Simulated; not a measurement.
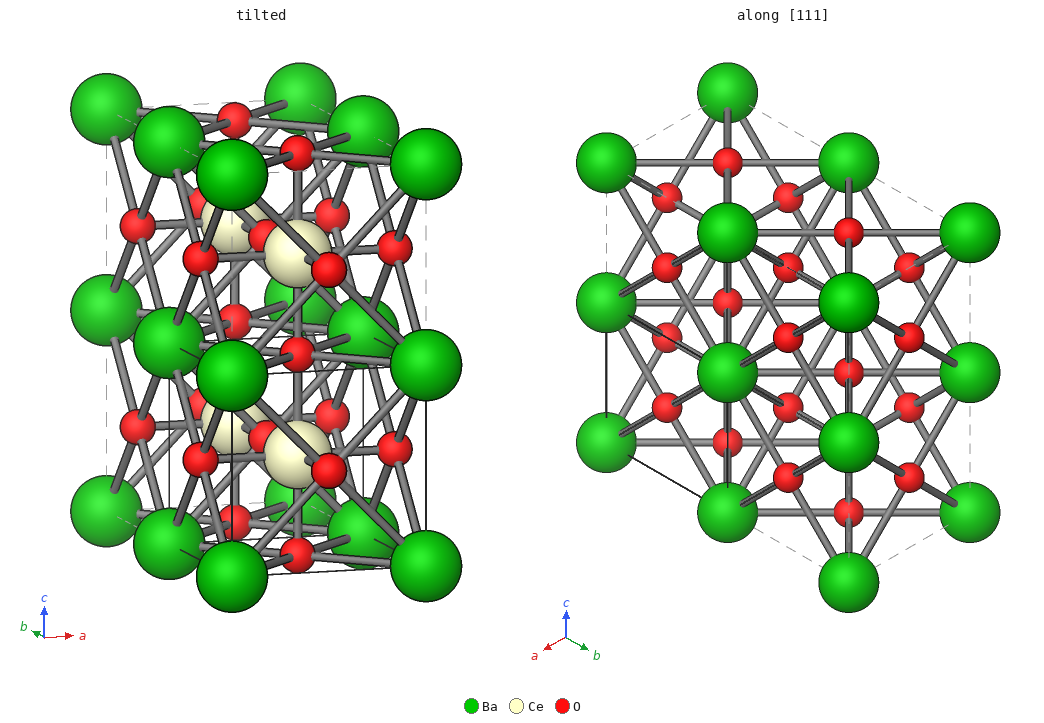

Ball-and-stick model, viewed slightly off an axis and along [111]. The structure is repeated 1×2×2 times; solid lines mark one conventional unit cell. Cell: a = 4.377 Å, b = 4.377 Å, c = 4.377 Å, α = 90.00°, β = 90.00°, γ = 90.00°.

Characterise what is shown.

- The stoichiometry is BaCeO3.
- The lattice is primitive cubic and the space group Pm-3m (No. 221).
- Its structure type: cubic perovskite.
- Content of the cell: 1 Ba, 1 Ce, 3 O (Z = 1).
- Each Ba has twelve O in a cuboctahedral arrangement at about 3.1 Å. Ce bonds to six O in an octahedral arrangement at about 2.2 Å. The neighbours of O are four Ba and two Ce in a distorted octahedral arrangement (about 3.1 Å to Ba, 2.2 Å to Ce).
- The bonds build a three-dimensional framework.

Its origin is a structure type known for this compound. Earlier steps of the study may have refined or changed the cell and positions. It was run through an electronic-structure code as a DFT input.

At this level of theory the cell isn't at rest (compressed, at 8 GPa), so its distances can differ from those at equilibrium, the more so the softer the solid.

Cost: the PBE single point with spin-orbit coupling behind this (5 atoms in its input) needed 15 s on 8 threads of Arm Neoverse V1, with a peak memory of 1 GiB. Launch command: `dft run input.yaml --threads 8 --pin off --max-ram 15360MiB --backend cpu --events-out ev --progress --plain --runs-dir out`. The host was shared, so the time is rough. The program was a development build.
